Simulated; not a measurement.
Given this structure, the end point of a relaxation with the program, DFT, r2SCAN, plane waves (500 eV) with PAW, scalar-relativistic; the starting structure was generated, so it need not be a known form of this composition, written in its standard cell:

```yaml
crystal:
  lattice:
    - [5.37620, 0.00000, 0.00000]
    - [0.00000, 5.37620, 0.00000]
    - [0.00000, 0.00000, 5.37620]
  atoms:
    - { symbol: Ge, position: [0.00000, 0.00000, 0.00000] }
    - { symbol: Ge, position: [0.50000, 0.50000, 0.50000] }
    - { symbol: Ge, position: [0.25000, 0.00000, 0.50000] }
    - { symbol: Ge, position: [0.75000, 0.00000, 0.50000] }
    - { symbol: Ge, position: [0.50000, 0.25000, 0.00000] }
    - { symbol: Ge, position: [0.50000, 0.75000, 0.00000] }
    - { symbol: Ge, position: [0.00000, 0.50000, 0.25000] }
    - { symbol: Ge, position: [0.00000, 0.50000, 0.75000] }
```

Question: What does the kinematic electron diffraction pattern along [110] look like at 200 kV (B = 1 Å²)?

Answer: The spots form a rectangular net whose two shortest vectors correspond to d = 3.80 Å and 2.69 Å, 90.0° apart. They are 1 -1 0 (itself too weak to see) and 0 0 2. The pattern has symmetry 2mm. A glide plane extinguishes reflections such as 1 -1 -1, 1 -1 1, 2 -2 -1; a screw axis and a glide plane both extinguish reflections such as 0 0 1, 0 0 3, 0 0 5; reflections such as 1 -1 0, 2 -2 0, 1 -1 -4 are allowed by the space group alone, but for these atoms absent or too weak to see.

Strongest reflections with d > 0.81 Å, one of each family (|F|² from tabulated Gaussian fits of the electron scattering factors, times a small damping for the curvature of the Ewald sphere):

| hkl | d (Å) | I (strongest = 100) |
| --- | --- | --- |
| 0 0 2 | 2.688 | 100 |
| 0 0 4 | 1.344 | 85 |
| 1 -1 2 | 2.195 | 68 |
| 2 -2 2 | 1.552 | 31 |
| 4 -4 0 | 0.950 | 29 |
| 3 -3 2 | 1.146 | 14 |

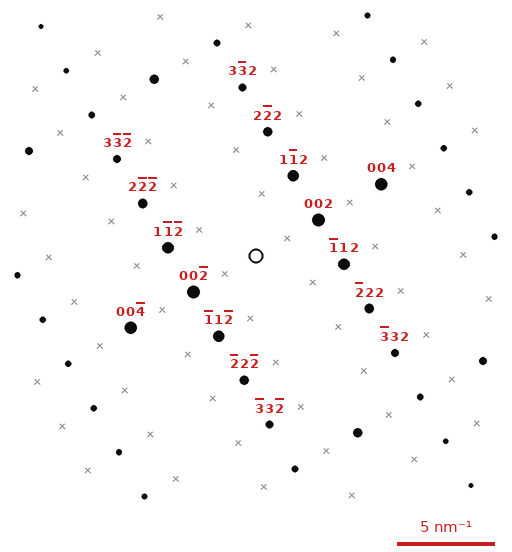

Calculated pattern, seen from the source side with [110] pointing towards the source; crosses mark the places of extinct reflections.

Timing: the r2SCAN relaxation behind this (8 atoms in its input) took 53 s on 2 threads (processor not recorded). The program was a development build.
